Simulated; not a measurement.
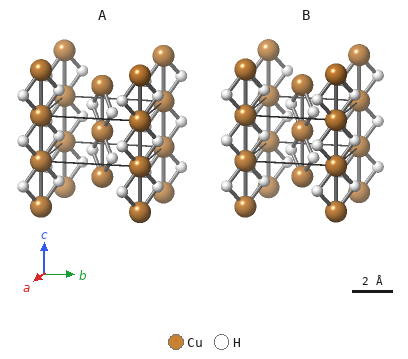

Two geometries of crystalline CuH₂ (a generated structure, set up in Pnnm), drawn at one scale. One is the start of a relaxation, the other its converged end. A ball-and-stick model of the cell of the calculation, seen slightly off an axis.

All numbers below come from DFT PBE, scalar-relativistic, plane waves, PAW. Settings: plane-wave cutoff 420 eV; k-point mesh 8 × 8 × 16; occupations gaussian; smearing width 0.1 eV; no spin polarisation; cell and atoms relaxed; force threshold 0.01 eV/Å; at most 80 steps.

Q: Which of the two is the end point?

A: Structure B is the relaxed one. The largest moves relative to the cell, 0.12 Å, are those of H atoms. Cu stays in place. Cell: a 4.863 → 4.784 Å (−1.6 %), b 5.228 → 4.788 Å (−8.4 %), c 2.385 → 2.394 Å (+0.3 %). Volume −9.6 %. Near-neighbour distances that change, for instance: Cu–H 1.628 → 1.637 Å, Cu–Cu 2.385 → 2.394 Å. The space group (tolerance 0.01 Å) goes from Pnnm (No. 58) to P4_2/mnm (No. 136). Over 10 accepted moves (12 points after the start) the energy falls by 3.9 meV per atom. Largest force component: 0.039 eV/Å at the start, under 0.0001 eV/Å at the end. The pressure goes from −0.23 to 0.00 GPa. The SCF was repeated twice at an unchanged geometry on a basis and grid sized afresh for the cell, which shifted the energy by 0.7 meV per atom at most.

Limits of the set-up: without a dispersion correction the spacing of layers or molecules that only dispersion holds together is unreliable.

The PBE cell relaxation behind this (6 atoms in its input) needed 3.4 min on one thread of Intel Xeon at 2.7 GHz, with a peak memory of 0.58 GiB. Launch command: `dft run input.yaml --threads 1 --pin off --max-ram 2560MiB --backend cpu --events-out ev --progress --plain --runs-dir out`. The host was shared, so the time is rough. The program was a development build.
